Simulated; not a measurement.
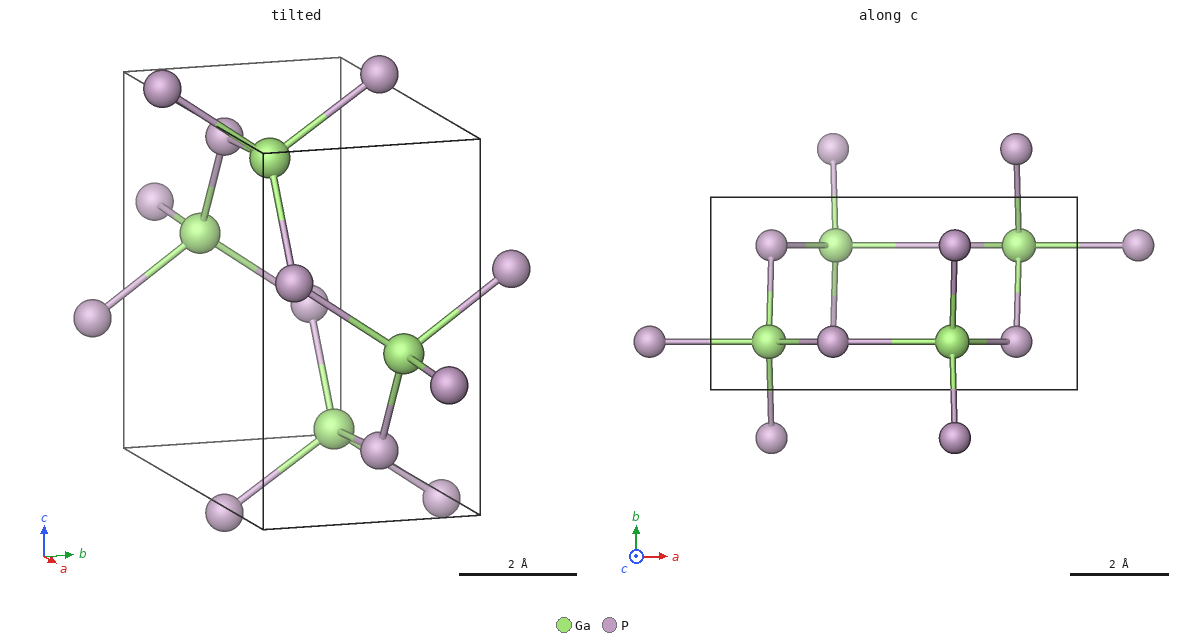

The figure gives a ball-and-stick picture of the atoms, viewed slightly off an axis and along the c axis. The edges of the conventional unit cell are marked. Some neighbours outside the box are added. Cell: a = 7.51 Å, b = 3.94 Å, c = 6.61 Å, α = 90.00°, β = 90.00°, γ = 90.00°.

The model was built from a structure type filled with these elements by a generator (whether the compound takes this form wasn't checked). Earlier steps of the study may have refined or changed the cell and positions. An electronic-structure calculation with the program was run on it.

In words:

The solid is GaP. Its lattice is primitive orthorhombic, its space group Pnma (No. 62). In the cell are 4 Ga, 4 P, which makes 4 formula units. About every Ga there are four P in a distorted tetrahedral arrangement at about 2.3 to 2.4 Å. Each P is bonded to four Ga at about 2.3 to 2.4 Å. The bonds build a three-dimensional framework.

Level of theory and settings: DFT PBE, scalar-relativistic, plane waves, PAW, plane-wave cutoff 420 eV, a 4×8×4 grid in reciprocal space, Gaussian smearing of 0.02 eV, no spin polarisation.

Metal or not?

A semiconductor at this level, with a gap of 1.02 eV, indirect.

List the Bader charges.

Ga +0.85 e; P -0.85 e.

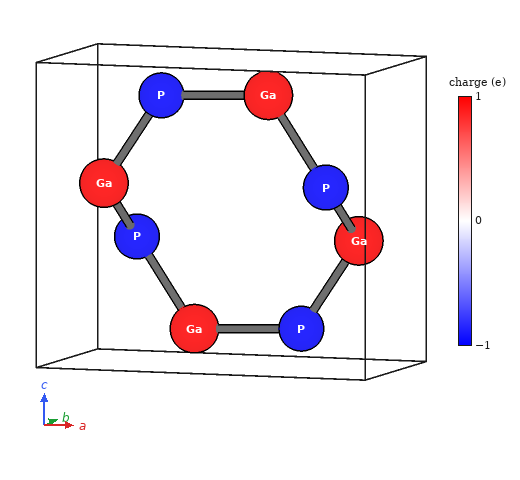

The atoms coloured by those charges. The run's cell of 8 atoms is drawn.

Is this the optimised geometry for these settings?

Yes. The largest force is 0.01 eV/Å. The pressure is 0.0 GPa, close to zero.

Run time: the PBE single point behind this (8 atoms in its input) took 3.6 min of wall time on one thread of Arm Neoverse V2, with a peak memory of 1.1 GiB. Launch command: `dft run input.yaml --threads 1 --pin off --max-ram 2560MiB --backend cpu --events-out ev --progress --plain --runs-dir out`. The host was shared, and the program was a development build.
